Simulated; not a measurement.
## Geometry relaxation of GaN (part 2 of 2)

The same run, continued: GaN (P4₂/mnm, 8 atoms in the cell); DFT PBE, scalar-relativistic, plane waves, PAW, no spin polarisation; cutoff 420 eV, 6×6×8 k-mesh, fixed occupations. The structure was made by a generator, so it may or may not be a known phase.

Output, continued
```
--- Band table (eV; the first three rows and the last of 50) ---
  k-point 0: bands = ["-7.0768", "-6.3219", "-6.3219", "-6.1642", "-4.8839", "-4.8826", "-4.8326", "-4.8326", "-4.7679", "-4.7364", "-4.7364", "-4.7005", "-4.6499", "-4.6334", "-4.6198", "-4.5774", "-4.5415", "-4.5415", "-4.5396", "-4.5396", "-4.5182", "-3.2434", "-3.2434", "-3.2314", "1.6821", "3.5069", "3.8105", "3.8105", "6.0109", "6.0180", "7.5693", "7.5693", "8.4277", "8.4695", "8.5802", "8.5802", "10.3179", "13.1876", "13.1876", "13.5055", "15.6553", "16.7430", "17.6898", "17.7272"]
  k-point 1: bands = ["-6.9734", "-6.2930", "-6.2930", "-6.1665", "-4.8995", "-4.8329", "-4.8123", "-4.8123", "-4.7589", "-4.7360", "-4.7360", "-4.7069", "-4.6576", "-4.6269", "-4.5989", "-4.5830", "-4.5627", "-4.5627", "-4.5355", "-4.5226", "-4.5226", "-3.1644", "-3.1644", "-3.1422", "1.8231", "3.7022", "3.8774", "3.8774", "5.2943", "5.8746", "6.9507", "6.9507", "7.5011", "8.2991", "8.4605", "8.4605", "11.2073", "13.7759", "13.7759", "14.4487", "15.0283", "16.6805", "17.4499", "17.8507"]
  k-point 2: bands = ["-6.7192", "-6.2314", "-6.2314", "-6.1810", "-4.8891", "-4.7668", "-4.7668", "-4.7341", "-4.7317", "-4.7317", "-4.7274", "-4.7235", "-4.6561", "-4.6429", "-4.6000", "-4.5838", "-4.5838", "-4.5773", "-4.5011", "-4.5011", "-4.4745", "-3.0008", "-2.9435", "-2.9435", "2.2553", "3.8746", "3.8746", "4.0232", "4.2629", "5.2722", "6.0192", "6.0192", "6.1597", "7.8749", "8.0791", "8.0791", "12.5093", "14.1374", "14.8182", "14.8182", "15.7931", "16.5065", "17.0342", "17.4747"]
  k-point 49: bands = ["-6.2442", "-6.2442", "-6.1533", "-6.1533", "-4.7588", "-4.7588", "-4.7403", "-4.7403", "-4.7279", "-4.7279", "-4.6727", "-4.6727", "-4.6502", "-4.6502", "-4.6472", "-4.6472", "-4.5447", "-4.5447", "-4.4646", "-4.4646", "-3.4432", "-3.4432", "-2.7214", "-2.7214", "2.0527", "2.0527", "2.4753", "2.4753", "5.8183", "5.8183", "6.9170", "6.9170", "7.1272", "7.1272", "7.1978", "7.1978", "12.8707", "12.8707", "13.0621", "13.0621", "15.8100", "15.8100", "16.4911", "16.4911"]
--- Relaxed structure (3 steps of the walk, 3 accepted, 1 SCFs on fresh bases) ---
  F+E_penalty+E_count = -16671.30021111 eV   max|allowed force component| = 3.783e-4 eV/Å   (the final SCF, on the basis selected at the relaxed cell)
  cell:  # Å, volume = 98.4672 Å³
    - [5.535006862210792, -1.803486901063658e-36, 0.0]
    - [-1.803486901063658e-36, 5.535006862210792, 0.0]
    - [0.0, 0.0, 3.2140679139119963]
  atoms:
    - { symbol: Ga, position: [0.6794196202292346, 0.6794196202292346, 0.0] }
    - { symbol: Ga, position: [0.1794196202292347, 0.8205803797707653, 0.5] }
    - { symbol: Ga, position: [0.8205803797707653, 0.1794196202292347, 0.5] }
    - { symbol: Ga, position: [0.3205803797707653, 0.3205803797707653, 0.0] }
    - { symbol: N, position: [0.8178036110336675, 0.8178036110336675, 0.5] }
    - { symbol: N, position: [0.18219638896633245, 0.18219638896633245, 0.5] }
    - { symbol: N, position: [0.6821963889663324, 0.31780361103366755, 0.0] }
    - { symbol: N, position: [0.31780361103366755, 0.6821963889663324, 0.0] }
```

Trajectory as extended XYZ (Å, eV, eV/Å), 4 frames, from step=1 to step=4
```
8
Lattice="5.5349 0.0000 0.0000 0.0000 5.5349 0.0000 0.0000 0.0000 3.2141" Properties=species:S:1:pos:R:3:forces:R:3 step=1 energy=-16671.30021 pressure_GPa=0.00
Ga    3.7604    3.7604    0.0000    0.0018   0.0018   0.0000
Ga    0.9930    4.5420    1.6071    0.0018  -0.0018   0.0000
Ga    4.5420    0.9930    1.6071   -0.0018   0.0018   0.0000
Ga    1.7745    1.7745    0.0000   -0.0018  -0.0018   0.0000
N     4.5265    4.5265    1.6071   -0.0008  -0.0008   0.0000
N     1.0085    1.0085    1.6071    0.0008   0.0008   0.0000
N     3.7759    1.7590    0.0000    0.0008  -0.0008   0.0000
N     1.7590    3.7759    0.0000   -0.0008   0.0008   0.0000
8
Lattice="5.5349 0.0000 0.0000 0.0000 5.5349 0.0000 0.0000 0.0000 3.2142" Properties=species:S:1:pos:R:3:forces:R:3 step=2 energy=-16671.30021 pressure_GPa=0.00
Ga    3.7605    3.7605    0.0000    0.0006   0.0006   0.0000
Ga    0.9931    4.5418    1.6071    0.0006  -0.0006   0.0000
Ga    4.5418    0.9931    1.6071   -0.0006   0.0006   0.0000
Ga    1.7744    1.7744    0.0000   -0.0006  -0.0006   0.0000
N     4.5265    4.5265    1.6071   -0.0011  -0.0011   0.0000
N     1.0084    1.0084    1.6071    0.0011   0.0011   0.0000
N     3.7758    1.7591    0.0000    0.0011  -0.0011   0.0000
N     1.7591    3.7758    0.0000   -0.0011   0.0011   0.0000
8
Lattice="5.5350 0.0000 0.0000 0.0000 5.5350 0.0000 0.0000 0.0000 3.2141" Properties=species:S:1:pos:R:3:forces:R:3 step=3 energy=-16671.30021 pressure_GPa=-0.00
Ga    3.7606    3.7606    0.0000   -0.0003  -0.0003   0.0000
Ga    0.9931    4.5419    1.6070   -0.0003   0.0003   0.0000
Ga    4.5419    0.9931    1.6070    0.0003  -0.0003   0.0000
Ga    1.7744    1.7744    0.0000    0.0003   0.0003   0.0000
N     4.5265    4.5265    1.6070    0.0004   0.0004   0.0000
N     1.0085    1.0085    1.6070   -0.0004  -0.0004   0.0000
N     3.7760    1.7590    0.0000   -0.0004   0.0004   0.0000
N     1.7590    3.7760    0.0000    0.0004  -0.0004   0.0000
8
Lattice="5.5350 0.0000 0.0000 0.0000 5.5350 0.0000 0.0000 0.0000 3.2141" Properties=species:S:1:pos:R:3:forces:R:3 step=4 energy=-16671.30021 pressure_GPa=-0.00
Ga    3.7606    3.7606    0.0000   -0.0003  -0.0003   0.0000
Ga    0.9931    4.5419    1.6070   -0.0003   0.0003   0.0000
Ga    4.5419    0.9931    1.6070    0.0003  -0.0003   0.0000
Ga    1.7744    1.7744    0.0000    0.0003   0.0003   0.0000
N     4.5265    4.5265    1.6070    0.0004   0.0004   0.0000
N     1.0085    1.0085    1.6070   -0.0004  -0.0004   0.0000
N     3.7760    1.7590    0.0000   -0.0004   0.0004   0.0000
N     1.7590    3.7760    0.0000    0.0004  -0.0004   0.0000
```

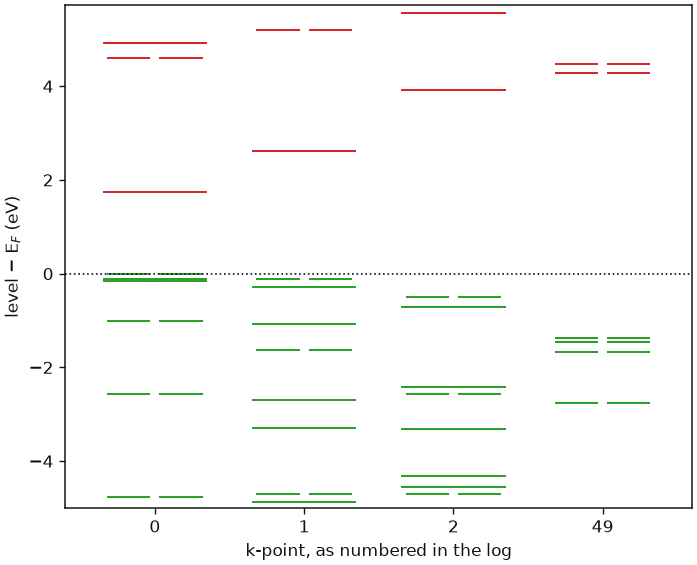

Fig. 1: Kohn–Sham levels near the Fermi level (dotted) at the few k-points that the log prints; levels within 0.02 eV of each other stand side by side. Among these points the highest filled and lowest empty levels are 1.74 eV apart, which is the gap on the mesh.

This output came from the following input.

Input file
```yaml
crystal:
  lattice:
    - [5.5349385, 0.0, 0.0]
    - [0.0, 5.5349385, 0.0]
    - [0.0, 0.0, 3.2141443]
  atoms:
    - { symbol: Ga, position: [0.679402, 0.679402, 0.0] }
    - { symbol: Ga, position: [0.179402, 0.820598, 0.5] }
    - { symbol: Ga, position: [0.820598, 0.179402, 0.5] }
    - { symbol: Ga, position: [0.320598, 0.320598, 0.0] }
    - { symbol: "N", position: [0.817802, 0.817802, 0.5] }
    - { symbol: "N", position: [0.182198, 0.182198, 0.5] }
    - { symbol: "N", position: [0.682198, 0.317802, 0.0] }
    - { symbol: "N", position: [0.317802, 0.682198, 0.0] }
basis:
  ecutwfc: 420
kpoints:
  mp_grid: { grid: [6, 6, 8] }
hamiltonian:
  xc: pbe
scf:
  occupations: { method: fixed }
output:
  forces: true
  stress: true
  eigenvalues: true
relax:
  adjacent_minimum: "off"
  f_tol: 0.001
  max_steps: 60
  cell: { stress_tol: 0.01 }
```

Run as:
```bash
dft run input.yaml --threads 4 --pin off --max-ram 8192MiB --backend cpu --events-out ev --progress --plain --runs-dir out
```

Summary

| quantity | value |
| --- | --- |
| outcome | converged |
| space group (tolerance 0.01 Å) | P4₂/mnm (136) |
| electrons treated | 72 |
| free energy | −16671.3002 eV |
| Fermi energy | 8.580 eV |
| gap on the k-point mesh | 1.74 eV |
| pressure | 0.00 GPa |
| final volume | 98.47 Å³ |
| largest force (length of the vector) at the end | 0.001 eV/Å |
| final cell | a = 5.535 Å, b = 5.535 Å, c = 3.214 Å, α = 90.00°, β = 90.00°, γ = 90.00° |
| hardware | 4 threads of Arm Neoverse V1, 24 GiB of memory available, shared host |
| wall time | 14 s (CPU time 53 s) |
| peak memory | 0.53 GiB |
